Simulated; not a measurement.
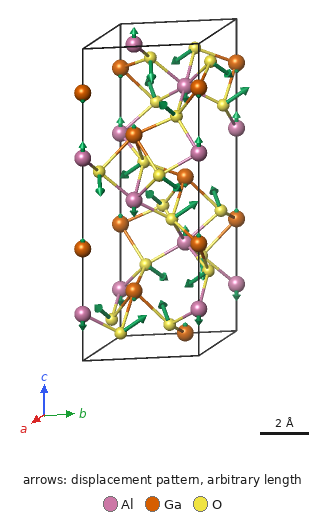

Phonons of crystalline AlGaO$_{3}$ (a generated structure), space group R3c (No. 161), at the zone centre. The optical levels lie at 180, 229 (×2), 232, 291 (×2), 333 (×2), 368, 372 (×2), 395 (×2), 454 (×2), 474, 481, 507 (×2), 519, 565 (×2), 572, 612, 673 (×2), 684 cm⁻¹. One mode is drawn. The green arrows give the relative displacements of the atoms. A ball-and-stick model of the conventional cell (3 times the calculation's cell), seen slightly off an axis. Lengths and directions refer to the drawn axes.

These are results of an electronic-structure code, DFT PBE, scalar-relativistic, plane waves, PAW, not measurements. Settings: plane-wave cutoff 420 eV; k-point mesh 6 × 6 × 6; occupations fixed; no spin polarisation.

Frequencies are those without the non-analytic (LO–TO) term.

### Which of these frequencies is the drawn mode's?

The level at 481 cm⁻¹. This is the A₂ mode, optical level 11 of 18, counted from below, silent by symmetry (neither infrared- nor Raman-active). Atoms of one kind move against one another, with no net shift of any sublattice; the kinetic energy is shared as O 89 %, Al 8 %, Ga 3 %.

The PBE phonon run behind this took 11 min of wall time on one thread of Intel Xeon Platinum 8259CL (Skylake/Cascade Lake), with a peak memory of 1.9 GiB. Launch command: `dft run input.yaml --threads 1 --pin off --max-ram 2560MiB --backend cpu --events-out ev --progress --plain --runs-dir out`. The host was shared with other jobs. The program was a development build.
